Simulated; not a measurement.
## Run report: GaAs, band-structure calculation

GaAs (2 atoms in the cell), computed with DFT, r2SCAN, plane waves, PAW, no spin polarisation.

The structure was built on a prototype by a generator. The geometry comes from this level: r2SCAN (a point of a series of strains). It belongs to a series of runs on one base structure; here: uniaxial_z strain -4.0%. Figures and captions count atoms from 1; the log counts them from 0 in places.

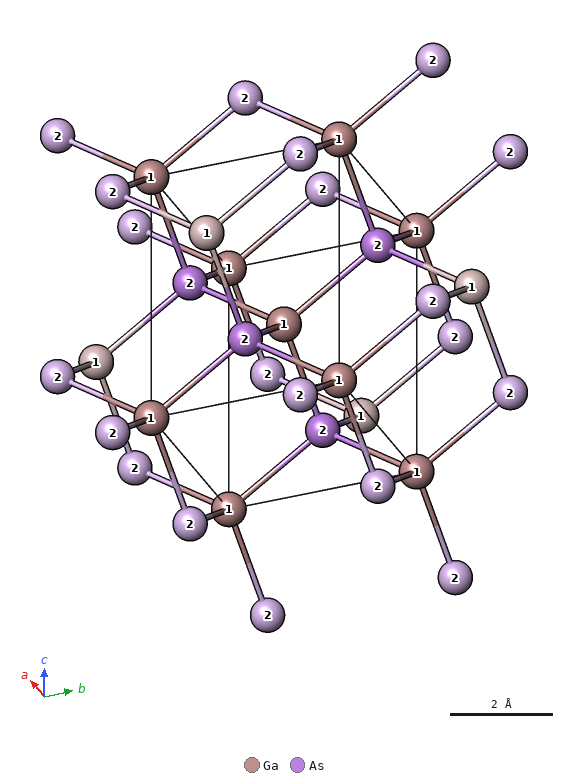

Fig. 1: The structure (ball-and-stick view of the cell 2 times as large as that of the calculation, set on its symmetry axes, seen at an oblique angle; neighbours outside the cell are drawn fainter; atoms are numbered from 1 in the order of the input). Near neighbours in the crystal (not all of them lie inside the picture): Ga has 4 As at 2.42 Å; As has 4 Ga at 2.42 Å.

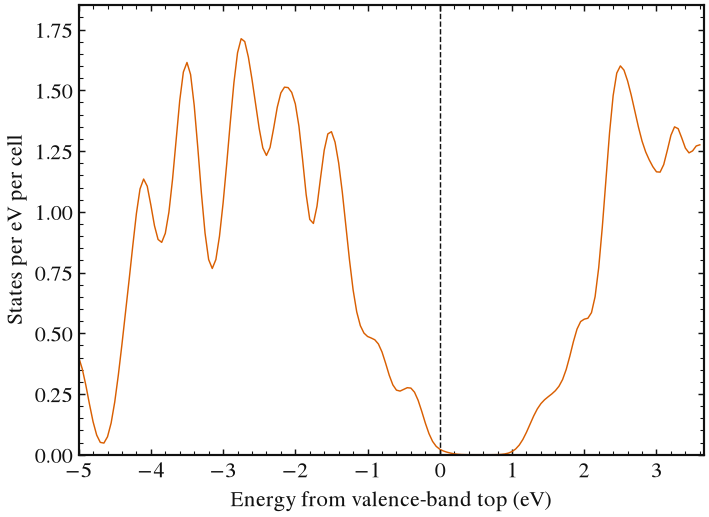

Fig. 2: Density of states (the curve is built from the levels of the k mesh with Gaussians 0.3 eV wide, which also blur the band edges), with energies from the valence-band top. There is a gap of 1.13 eV on the k-point mesh. Small ripples come from the finite k-point mesh.

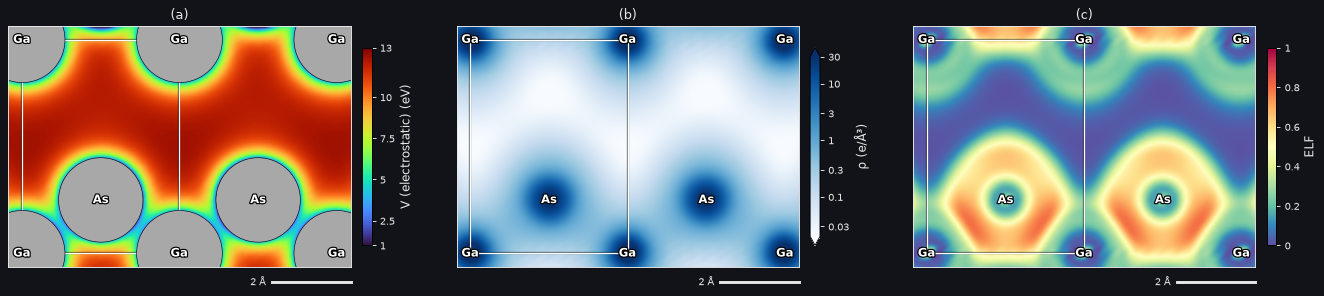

Fig. 3: (a) electrostatic potential (local pseudopotential plus Hartree) felt by an electron; (b) valence electron density; (c) electron localisation function on the (100) plane of the conventional cell. Grey discs, where drawn, cover atomic cores. Atoms in the plane: Ga and As. Ga–As (2.42 Å): the density is about 0.53 e/Å³ at the midpoint; the ELF peaks at about 0.80 between the atoms, which marks a covalent bond. Away from the nuclei the density in this plane falls to 0.02 e/Å³ at its lowest. Outside the cores the potential energy rises away from the atoms and is highest about 2.4 Å from the nearest atoms; outside the discs it spans about 11 eV, and its zero is arbitrary. The plotted fields are those of the smooth pseudo-waves, so they aren't physical inside the PAW spheres.

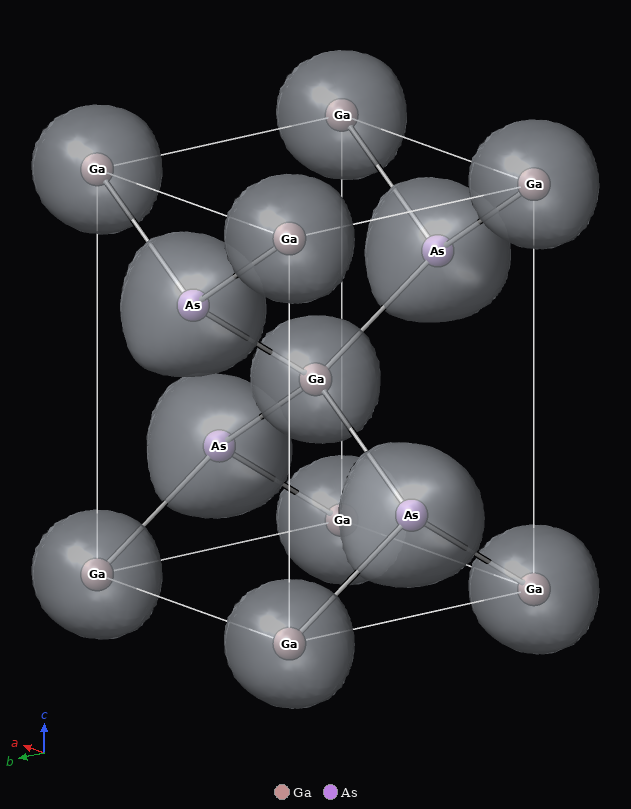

Fig. 4: Isosurface of the valence electron density at 0.6 e/Å³ (grey), seen at an oblique angle. Sticks mark near contacts. The outline is the cell set on symmetry axes. At this value the density breaks into separate islands; it holds about 75 % of the electrons treated as valence (semicore included). It is pinched off along the Ga–As (2.42 Å) contacts. On the grid the lowest density along these lines, outside the cores, is 0.5 e/Å³ (Ga–As, 2.42 Å).

These pictures come from the run below.

## Input file
```yaml
crystal:
  lattice:
    - [0.0, 2.8330850955, 2.7197616916]
    - [2.8330850955, 0.0, 2.7197616916]
    - [2.8330850955, 2.8330850955, 0.0]
  atoms:
    - { symbol: Ga, position: [0.0, 0.0, 0.0] }
    - { symbol: As, position: [0.25, 0.25, 0.25] }
kpoints:
  mp_grid: { grid: [8, 8, 8] }
  band_path:
    path:
      - [0.0, 0.0, 0.0]
      - [-0.5, -0.5, 0.0]
      - [-0.375, -0.375, 0.25]
      - [-0.375, 0.0, 0.375]
      - [0.0, 0.0, 0.5]
      - [-0.5, -0.25, 0.25]
    npoints: 1
hamiltonian:
  xc: r2scan
scf:
  occupations: { method: fixed }
  n_extra_bands: 4
output:
  forces: true
  stress: true
  eigenvalues: true
  write_density: true
  write_potential: true
  elf: true
  volumetric_format: npy
```

Launch command:
```bash
dft run input.yaml --threads 2 --pin off --max-ram 18432MiB --backend cpu --events-out ev --progress --plain --runs-dir out
```

## Log
```
scf.n_extra_bands = 4 over 14 filled bands (N_el = 28.0): the run solves 18 bands
Engine: dft, x86_64-unknown-linux-gnu
Pseudopotentials: kind: paw
Pseudopotential: Ga, paw, valence charge 13, recommended cutoff 500 eV (meta_gga), Ga.paw
Pseudopotential: As, paw, valence charge 15, recommended cutoff 500 eV (meta_gga), As.paw
Functional definition: r2SCAN
  parameter k0 = 0.174
  parameter k1 = 0.065
  parameter a1 = 4.9479
  exchange = r2scan_x(k0 = k0, k1 = k1, a1 = a1)
  correlation = r2scan_c
Crystal: 2 atoms, lattice volume = 43.660 Å³
Basis set: ecut = 500 eV, 1097 PW (Γ), exchange–correlation on 120×120×120 points (64 copies of the dense FFT grid, shifted against one another)
Bands: 18, of which v1, the nominal top of the filled ones, is band 14 counted from 1 (13 counted from 0)
Symmetry: 8 space group operations
Space group: I-4m2 (ITA 119), of the structure as read, at distance tolerance 3.5e-5 Å
k-points: 59 of 512 (time reversal used)
Non-local potential: Ga, projectors of the file, l = 0: 2, l = 1: 2, l = 2: 3, l = 3: 1
Non-local potential: As, projectors of the file, l = 0: 2, l = 1: 2, l = 2: 3, l = 3: 1
PAW form: soft (Blöchl's): semilocal exchange-correlation on the pseudo side does not see the compensation charge
PAW frozen core: Ga, regenerated for the run's functional (the file was generated under x = pbe(κ = 0.804, μ = 0.2195149727645171), c = pbe(β = 0.06672455060314922))
PAW frozen core: As, regenerated for the run's functional (the file was generated under x = pbe(κ = 0.804, μ = 0.2195149727645171), c = pbe(β = 0.06672455060314922))
PAW one-centre angular grid: Ga, 590 points (default); XC on 160 Gauss nodes
PAW one-centre angular grid: As, 590 points (default); XC on 160 Gauss nodes
Initial density: superposition of atomic densities (neutral atoms: chi_scale 0, normalization atom), corrected by the library's trained network
Initial wavefunctions: pseudopotential atomic-orbital guess
Functional: x = r2scan, c = r2scan; τ floored in thin density (d = 2e-4 eV/Å³)
SCF iter   1: F=—  HF=-8655.715508 eV  |F-HF|=—  |Δ(HF+E_count)|=         —  Δρ=8.06e-3  dr2=1.08e-2  dr2_τ=5.07e-3  ethr=1.77e-3  ⟨swp⟩=4.4  Hψ=4462  notcnv=0  defer=102
preconditioner: auto → none  [insulator: Δε(μ)=1.056 eV  Ē_g=16.513 eV  n_scr=14 (ndim 8)  ℏωp=23.8 eV  f_vac=0.075  ε∞_Penn≈3.1]
SCF iter   2: F=—  HF=-8655.727023 eV  |F-HF|=—  |Δ(HF+E_count)|=   1.15e-2  Δρ=1.67e-3  dr2=1.42e-3  dr2_τ=3.75e-5  ethr=3.85e-5  ⟨swp⟩=2.9  Hψ=2580  notcnv=0  defer=116
SCF iter   3: F=—  HF=-8655.726571 eV  |F-HF|=—  |Δ(HF+E_count)|=   4.51e-4  Δρ=1.54e-3  dr2=3.76e-4  dr2_τ=3.23e-6  ethr=5.06e-6  ⟨swp⟩=2.1  Hψ=1714  notcnv=0  defer=118
SCF iter   4: F=—  HF=-8655.726770 eV  |F-HF|=—  |Δ(HF+E_count)|=   1.99e-4  Δρ=2.72e-4  dr2=1.93e-5  dr2_τ=4.67e-7  ethr=1.34e-6  ⟨swp⟩=2.9  Hψ=1993  notcnv=0  defer=118
SCF iter   5: F=—  HF=-8655.726759 eV  |F-HF|=—  |Δ(HF+E_count)|=   1.14e-5  Δρ=5.27e-5  dr2=1.53e-6  dr2_τ=1.10e-8  ethr=6.88e-8  ⟨swp⟩=2.0  Hψ=1888  notcnv=0  defer=17
SCF iter   6: F=—  HF=-8655.726759 eV  |F-HF|=—  |Δ(HF+E_count)|=   4.74e-7  Δρ=2.07e-5  dr2=2.65e-7  dr2_τ=3.90e-9  ethr=5.47e-9  ⟨swp⟩=2.0  Hψ=1888  notcnv=0  defer=7
SCF iter   7: F=-8655.726759 eV  HF=-8655.726759 eV  |F-HF|=9.92e-9  |Δ(HF+E_count)|=   5.24e-8  Δρ=5.31e-6  dr2=1.80e-8  dr2_τ=3.94e-11  ethr=3.57e-10  ⟨swp⟩=9.3  Hψ=7036  notcnv=0
SCF 1 converged in 7 iterations: F = -8655.726759 eV  dr2 = 1.80e-8
  greatest PAW one-centre occupation: 0.999 electrons in one spin orbital (limit 2), on the As atom at site 1 (counted from 0), in its partial waves of l = 2
NSCF: frozen V_eff on 6 k-points
SCF converged after 7 iterations
Free energy (F): -8655.726759 eV
Harris-Foulkes:  -8655.726759 eV  (|F-HF|=9.92e-9)
Internal energy: -8655.726759 eV  (E = F + TS)
E sigma→0 (E₀):  -8655.726759 eV
Fermi energy:    8.570062 eV
--- Per-component energies (eV) ---
  E_band       = -319.690735
  E_kinetic    = 219.620550
  E_local      = -3867.868208  (includes V_loc(G=0)·N_el)
  E_nonlocal   = -242.982488
  E_hartree    = 1956.943968
  E_xc         = -137.199035
  E_vxc        = -144.732719  (∫ρ·V_xc dr)
  E_paw        = -3851.762212  (= ΣΔE_a)
  E_vpaw       = -205.151413  (= ΣTr[D̂ρ^β])
  E_aug_tail   = -0.000043  (compensation charges beyond the density's cutoff)
  E_vtau       = 7.536036  (kinetic-family band-sum trace: ∫τ·v_τ [+ j·A + Jᵃ·Aᵃ] dr)
  E_ewald      = -2730.368813
  E_core_change = -2.110478  (= ΣΔE_core)
  E_smearing   = -0.000000  (= −TS)
  E_closure    = 0.000000  (closes the sum)
  Σ components = -8655.726759   (vs F -8655.726759, Δ=0.00e0)
--- Forces (eV/Å), atoms counted from 1 ---
  atom   1  Ga     0.00000000     0.00000000     0.00000000
  atom   2  As    -0.00000000     0.00000000     0.00000000
  max |Σ_I F_I| component: 1.18e-16 eV/Å
--- Stress (GPa, compression-positive) ---
        2.375133      -0.000000      -0.000000
       -0.000000       2.375133       0.000000
       -0.000000       0.000000       4.935201
  P = ⅓ Tr σ = 3.2285 GPa (32.285 kbar)
--- Band table (eV; the first three rows and the last of 59) ---
  k-point 0: bands = ["-27.4171", "-27.4128", "-27.4128", "-27.4029", "-27.3977", "-6.8815", "-6.8815", "-6.8712", "-6.7840", "-6.7766", "-5.0497", "8.3352", "8.3352", "8.5701", "9.6968", "12.4035", "12.5234", "12.5234"]
  k-point 1: bands = ["-27.4170", "-27.4127", "-27.4126", "-27.4028", "-27.3977", "-6.8974", "-6.8772", "-6.8698", "-6.7844", "-6.7766", "-4.8466", "6.5074", "8.0617", "8.2582", "10.5864", "12.7649", "12.8872", "13.1363"]
  k-point 2: bands = ["-27.4168", "-27.4124", "-27.4122", "-27.4026", "-27.3977", "-6.9356", "-6.8677", "-6.8611", "-6.7844", "-6.7752", "-4.2818", "4.1502", "7.5473", "7.8128", "10.3590", "13.3588", "13.4405", "15.0830"]
  k-point 58: bands = ["-27.4183", "-27.4101", "-27.4101", "-27.4013", "-27.3986", "-7.0182", "-6.8200", "-6.8200", "-6.8191", "-6.7592", "-2.1505", "1.4406", "5.3241", "5.3241", "9.9348", "10.0804", "19.5801", "19.5801"]
```

## File bands.tsv
```
# k_distance	band_0	band_1	band_2	band_3	band_4	band_5	band_6	band_7	band_8	band_9	band_10	band_11	band_12	band_13	band_14	band_15	band_16	band_17
# fermi_ev = 8.570062
# lock_threshold_ev = 1e-6
# [0, 0, 0] at k_distance = 0.000000
# [-0.5, -0.5, 0] at k_distance = 1.155099
# [-0.375, -0.375, 0.25] at k_distance = 1.547152
# [-0.375, 0, 0.375] at k_distance = 2.231005
# [0, 0, 0.5] at k_distance = 2.914859
# [-0.5, -0.25, 0.25] at k_distance = 3.715468
# levels_relative_to = fermi_ev
# free_energy_ev = -8655.726759
# largest_residual_norms_ev = 3.545e-4 1.976e-4 3.306e-4 2.959e-4 2.064e-4 6.182e-4 6.407e-4 5.976e-4 5.684e-4 8.958e-4 2.998e-4 4.572e-4 6.352e-4 6.866e-4 1.155e-3 9.268e-4 1.407e-3 2.655e-3
0.000000	-35.987200	-35.982856	-35.982856	-35.972941	-35.967811	-15.451609	-15.451609	-15.441223	-15.354052	-15.346704	-13.619809	-0.234839	-0.234839	0.000000	1.126702	3.833430	3.953364	3.953364
1.155099	-35.988390	-35.980164	-35.980164	-35.971371	-35.968693	-15.588300	-15.390060	-15.390060	-15.389162	-15.329281	-10.720601	-7.129458	-3.245966	-3.245966	1.364754	1.510377	11.010021	11.010021
1.547152	-35.987592	-35.980820	-35.980559	-35.971775	-35.968305	-15.575181	-15.404528	-15.398750	-15.373561	-15.336577	-10.816993	-6.985339	-4.293669	-2.796650	1.867773	4.611534	8.587134	8.614199
2.231005	-35.985686	-35.982988	-35.980669	-35.972721	-35.967373	-15.573445	-15.404678	-15.395700	-15.364811	-15.344211	-10.902181	-7.156151	-4.309410	-2.500222	2.231072	5.133414	8.391255	8.521368
2.914859	-35.986582	-35.982035	-35.981653	-35.972361	-35.967691	-15.551039	-15.427615	-15.421134	-15.351600	-15.339989	-11.654063	-7.162119	-1.566265	-1.220520	1.294249	4.703384	5.040706	8.211980
3.715468	-35.986829	-35.982037	-35.980158	-35.972165	-35.967919	-15.573033	-15.409499	-15.394822	-15.367247	-15.341904	-10.745296	-7.069884	-3.956708	-3.744861	4.763074	4.842015	5.723837	6.225585
```

## File rho_z.tsv
```
# z_ang	rho[e/angstrom^3]
# format = dft-planar-average/11
# lattice	0.000000000	2.833085095	2.719761692
# lattice	2.833085095	0.000000000	2.719761692
# lattice	2.833085095	2.833085095	0.000000000
# sites	2
# site	31	0.000000000	0.000000000	0.000000000
# site	33	1.416542548	1.416542548	1.359880846
0.000000	1.444909e0
0.133553	1.362135e0
0.267106	1.133660e0
0.400659	9.525778e-1
0.534212	9.362303e-1
0.667765	1.072760e0
0.801317	1.263666e0
0.934870	1.386384e0
1.068423	1.355973e0
1.201976	1.168259e0
1.335529	8.935001e-1
1.469082	6.231854e-1
1.602635	4.163896e-1
1.736188	2.845582e-1
1.869741	2.094792e-1
2.003294	1.674376e-1
2.136847	1.418383e-1
2.270400	1.243941e-1
2.403952	1.123831e-1
2.537505	1.053511e-1
2.671058	1.033159e-1
2.804611	1.069262e-1
2.938164	1.176577e-1
3.071717	1.383154e-1
3.205270	1.750555e-1
3.338823	2.431335e-1
3.472376	3.741006e-1
3.605929	6.071274e-1
3.739482	9.417119e-1
3.873034	1.277325e0
```

## Results in brief

```json
{"quantity": "outcome", "value": "converged"}
{"quantity": "space group (tolerance 0.01 Å)", "value": "I-4m2 (119)"}
{"quantity": "electrons treated", "value": "28"}
{"quantity": "free energy", "value": "−8655.7268 eV"}
{"quantity": "Fermi energy", "value": "8.570 eV"}
{"quantity": "gap on the k-point mesh", "value": "1.13 eV"}
{"quantity": "pressure", "value": "3.23 GPa"}
{"quantity": "largest force (length of the vector)", "value": "under 0.001 eV/Å"}
{"quantity": "hardware", "value": "2 threads of AMD EPYC (Zen 3), 264 GiB of memory available, shared host"}
{"quantity": "wall time", "value": "4.1 s (CPU time 7.9 s)"}
{"quantity": "peak memory", "value": "0.64 GiB"}
```
